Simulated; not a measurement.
CoO

```
Co O
1.0
     2.51571    0.00000    0.00000
     0.00000    2.51571    0.00000
     0.00000    0.00000    2.51571
Co O
1 1
Direct
  0.00000 0.00000 0.00000
  0.50000 0.50000 0.50000
```

Space group Pm-3m; started from the CsCl (B2) prototype, which need not be the ambient phase; computed without spin polarisation.

These are results of DFT PBEsol, scalar-relativistic, plane waves, PAW, not measurements.

The density is the valence pseudo-density of a PAW calculation; it isn't the true density close to the nuclei.

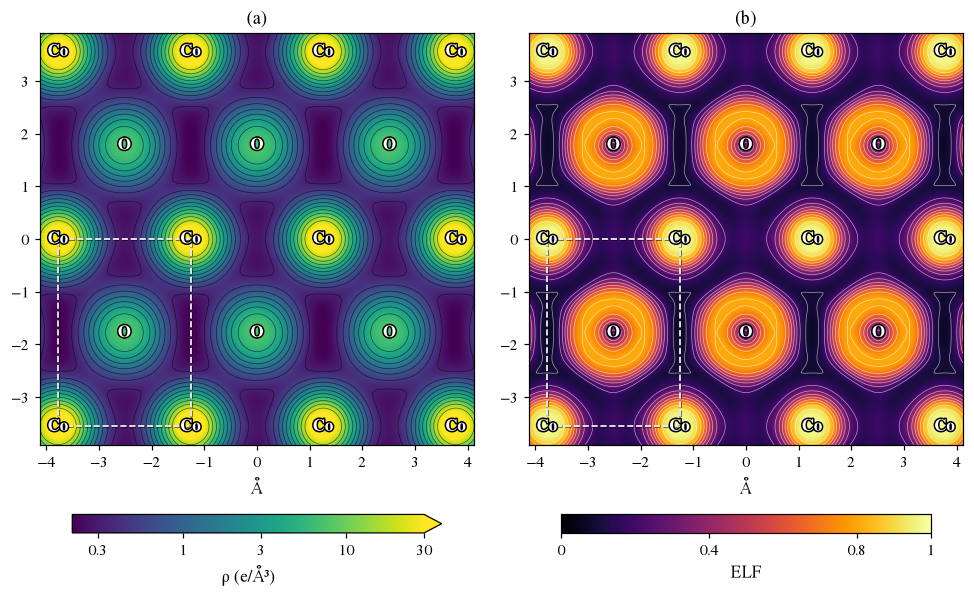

Figure 1. (a) valence pseudo-density; (b) electron localisation function on the (101) plane of the conventional cell.

Question: What do the fields say about this system?

Answer: The plane passes through Co and O nuclei. Co–O (2.18 Å): the density is about 0.42 e/Å³ at the midpoint; the ELF peaks at about 0.80 in the valence shell of O, 0.6 Å from its nucleus, and is about 0.15 at the midpoint; no localised pair shows between them. Between the atoms the lowest density in this plane is 0.21 e/Å³. The features right at Co lie inside the PAW spheres, where the map follows smoothed inner orbitals and isn't to be read closely.

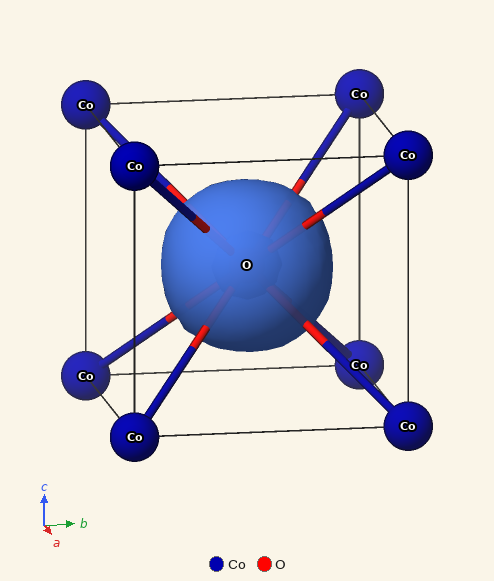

Figure 2. Isosurface of the electron localisation function at 0.65 (blue), seen slightly off an axis. Only the valence region is drawn (cores and ρ < 0.01 e/Å³ removed). Sticks mark near contacts.

Question: Identify the bonds, lone pairs and shells in this picture.

Answer: At this value the surface marks out one region wrapped around O (its valence shell), counted in one cell of 2 atoms. Regions shared between cells count once.

Question: Does the calculation give a band gap?

Answer: It has no gap at the Fermi level in this calculation; for some compounds with open d or f shells that is a failure of the functional, or of the magnetic order tried, and not a property.

Run time: the PBEsol cell relaxation behind this (2 atoms in its input) needed 24 s of wall time on one thread of Arm Neoverse V1, with a peak memory of 0.34 GiB. The command was `dft run input.yaml --threads 1 --pin off --max-ram 2560MiB --backend cpu --events-out ev --progress --plain --runs-dir out`. The host was shared, so the time is rough. The program was a development build.
